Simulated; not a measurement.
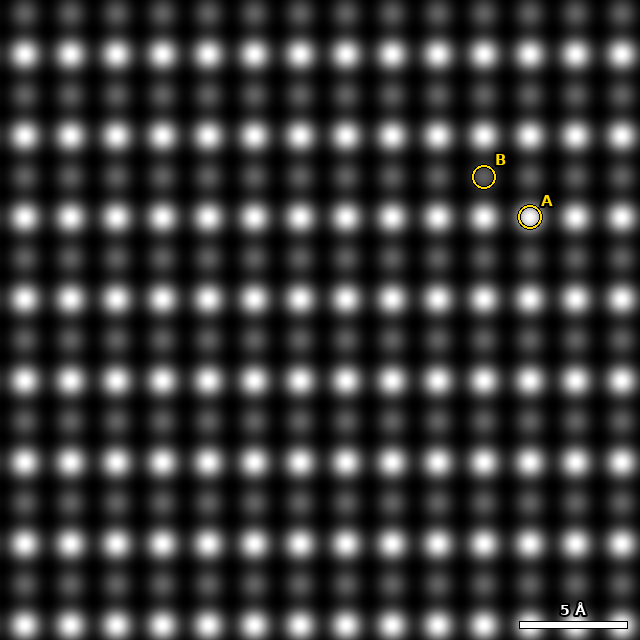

Dark-field STEM-like image of ThSb (P6_3/mmc, No. 194) along [210]. The image is simulated as a sum over atoms of Z^1.6, blurred by a 1.18 Å probe (no channelling). The probe carries 25 % of its weight in a tail 2.5 times as wide. Structure: the end point of a relaxation at fixed volume with the program, DFT PBEsol, scalar-relativistic, plane waves, PAW; the starting structure was generated, so it need not be a known form of this composition.

```yaml
crystal:
  lattice:
    - [4.37051, 0.00000, 0.00000]
    - [-2.18525, 3.78497, 0.00000]
    - [0.00000, 0.00000, 7.76333]
  atoms:
    - { symbol: Th, position: [0.00000, 0.00000, 0.00000] }
    - { symbol: Th, position: [0.00000, 0.00000, 0.50000] }
    - { symbol: Sb, position: [0.33333, 0.66667, 0.25000] }
    - { symbol: Sb, position: [0.66667, 0.33333, 0.75000] }
```

**What lies under each ring?**

A: Th (1 Th per 7.57 Å along the beam; the brightest kind). B: Sb (1 Sb per 7.57 Å along the beam; about 35 % of the brightest peak). Brightness is counted from the darkest point of the image.

Time and hardware: a run of the PBEsol fixed-volume relaxation behind this (4 atoms in its input) took 8.7 s of wall time on 4 threads of Arm Neoverse N1, with a peak memory of 0.53 GiB. The host was shared with other jobs. The program was a development build.
